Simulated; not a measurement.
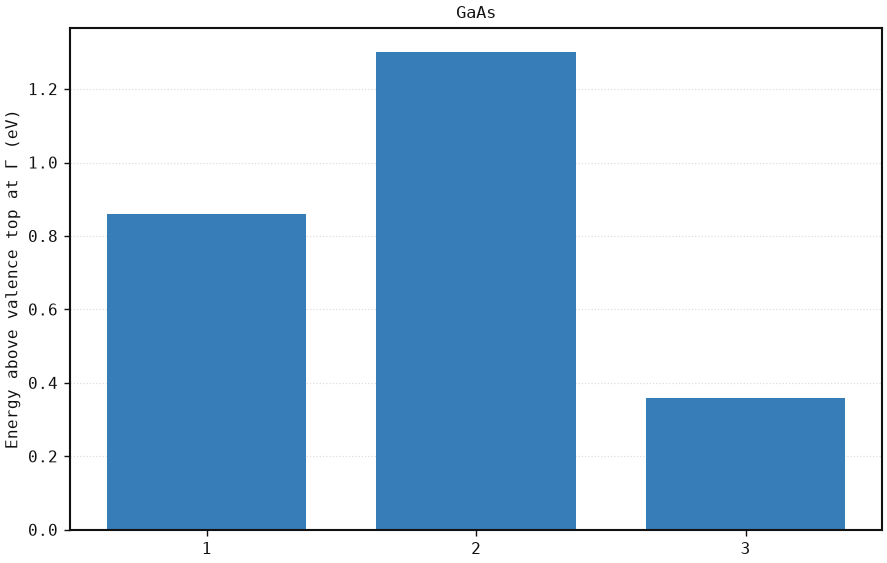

Lowest conduction level at Γ, counted from the valence-band top at Γ, by several methods on one cell of zincblende GaAs, space group F-43m (No. 216), 2 atoms in the primitive cell, relaxed with r2SCAN; cubic a = 5.666 Å. All runs are with spin-orbit coupling and carry no moments.

Question: Which column is which method? They are PBE, r2SCAN and HSE06.

Answer: 1 is r2SCAN; 2 is HSE06; 3 is PBE.

```
method  program  Γ (eV)
   PBE  unnamed    0.36
r2SCAN  unnamed    0.86
 HSE06  unnamed    1.30
```

Settings. PBE: built-in PAW set, 8×8×8 k mesh, 420 eV cutoff, Fermi-Dirac smearing of 0.02 eV. r2SCAN: built-in PAW set, 8×8×8 k mesh, 500 eV cutoff, Fermi-Dirac smearing of 0.02 eV. HSE06: built-in PAW set, 4×4×4 k mesh, 420 eV cutoff, Fermi-Dirac smearing of 0.02 eV.

LDA, GGA and most meta-GGA functionals understate gaps. r2SCAN and HSE06: the PAW data sets were made with another functional. HSE06: the k mesh is coarse, so the values aren't converged, least of all with exact exchange.

Run times: 3 timed runs behind this (inputs of 2 atoms) took 4 to 64 s of wall time each, on 2 to 4 threads of AMD EPYC 7R13 (Zen 3) or Arm Neoverse V1, plus one NVIDIA H100 GPU for one of the runs. The hosts were shared, and the program was a development build.
